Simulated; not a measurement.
Input

```
crystal:
  lattice:
    - [3.320472, 0.0, 0.0]
    - [-1.660236, 2.8756131, 0.0]
    - [0.0, 0.0, 15.7215321]
  atoms:
    - { symbol: Mo, position: [0.0, 0.0, 0.5] }
    - { symbol: W, position: [0.0, 0.0, 0.0] }
    - { symbol: Se, position: [0.3333333, 0.6666667, 0.106737] }
    - { symbol: Se, position: [0.6666667, 0.3333333, 0.393863] }
    - { symbol: Se, position: [0.6666667, 0.3333333, 0.606137] }
    - { symbol: Se, position: [0.3333333, 0.6666667, 0.893263] }
basis:
  ecutwfc: 420
kpoints:
  mp_grid: { grid: [12, 12, 2] }
hamiltonian:
  xc: pbe
scf:
  occupations: { method: gaussian, width: 0.02 }
output:
  forces: true
  stress: true
  eigenvalues: true
  write_density: true
  write_potential: true
  elf: true
  volumetric_format: npy
relax:
  adjacent_minimum: "off"
  f_tol: 0.01
  max_steps: 80
  cell: { stress_tol: 0.05 }
```

Command:

```sh
dft run input.yaml --threads 4 --pin off --max-ram 8192MiB --backend cpu --events-out ev --progress --plain --runs-dir out
```

Below, planes, directions and counts refer to the conventional cell (a = 3.32 Å, b = 3.32 Å, c = 15.72 Å, α = 90.00°, β = 90.00°, γ = 120.00°).

Space group P-6m2; a structure generated by program, which may or may not match a known phase; computed without spin polarisation.

The calculation used DFT PBE, scalar-relativistic, plane waves, PAW.

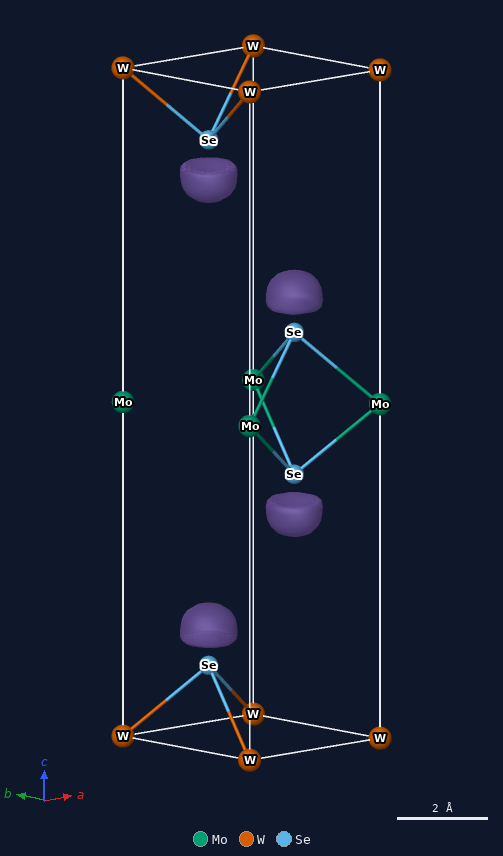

MoWSe4. Isosurface of the ELF at 0.85 (purple), seen at an oblique angle. Core shells and regions of very low density are left out. Sticks mark near contacts.

Q: Describe the localisation domains.

A: The surface consists of four lobes on Se, pointing away from the bonds (lone pairs), counted in one cell of 6 atoms. Regions shared between cells count once. Along the contacts the grid gives the following. Mo–Se (2.54 Å): the ELF is about 0.50 at the midpoint. W–Se (2.55 Å): the ELF is about 0.55 at the midpoint.

The PBE cell relaxation behind this (6 atoms in its input) took 11 s of wall time on 4 threads of Intel Xeon Gold 6455B (Sapphire Rapids), with a peak memory of 0.7 GiB. The host was shared, and the program was a development build.
